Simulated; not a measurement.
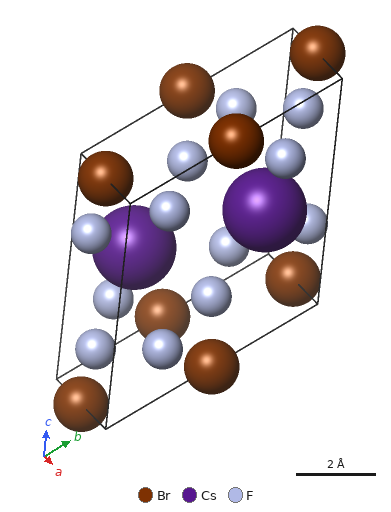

The structure above is drawn in spheres-only style and viewed slightly off an axis. The edges of the simulation cell are marked.

```xyz
12
Lattice="0.0000 6.3084 0.0000 6.3084 0.0000 0.0000 3.1542 3.1542 -5.7414" Properties=species:S:1:pos:R:3 pbc="T T T"
Br    0.0000    3.1542    0.0000
Br    3.1542    0.0000    0.0000
Cs    3.1542    3.1542   -2.8707
Cs    6.3084    6.3084   -2.8707
F     4.1011    7.2553   -4.4025
F     5.3615    4.1011   -4.4025
F     8.5157    5.3615   -4.4025
F     7.2553    8.5157   -4.4025
F     4.1011    5.3615   -1.3389
F     5.3615    2.2073   -1.3389
F     2.2073    0.9469   -1.3389
F     0.9469    4.1011   -1.3389
```

Electronic-structure method: DFT, PAW plane waves, r2SCAN. Parameters: 500 eV cutoff, k-grid 5×5×5, Fermi-Dirac smearing of 0.1 eV, no spin polarisation.

### How charged are the atoms, by the Bader scheme?

Cs +0.95 e; Br +1.55 e; F -0.63 e.

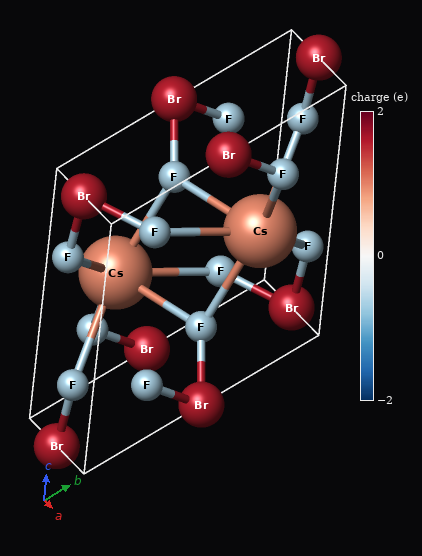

The atoms coloured by those charges.

The model is a generated cell, made by putting these elements into a known structure type (the compound may or may not exist in this form); its atoms and cell weren't optimised. The program was used for an electronic-structure calculation on it.

At this level of theory the cell isn't at rest (compressed, at 5 GPa), so its distances can differ from those at equilibrium, the more so the softer the solid.

Time and hardware: the run behind this (12 atoms in its input) took 3.5 min of wall time on one thread of Intel Xeon Platinum 8488C (Sapphire Rapids), with a peak memory of 1.2 GiB. Launch command: `dft run input.yaml --threads 1 --pin off --max-ram 2560MiB --backend cpu --events-out ev --progress --plain --runs-dir out`. The host was shared, and the program was a development build.
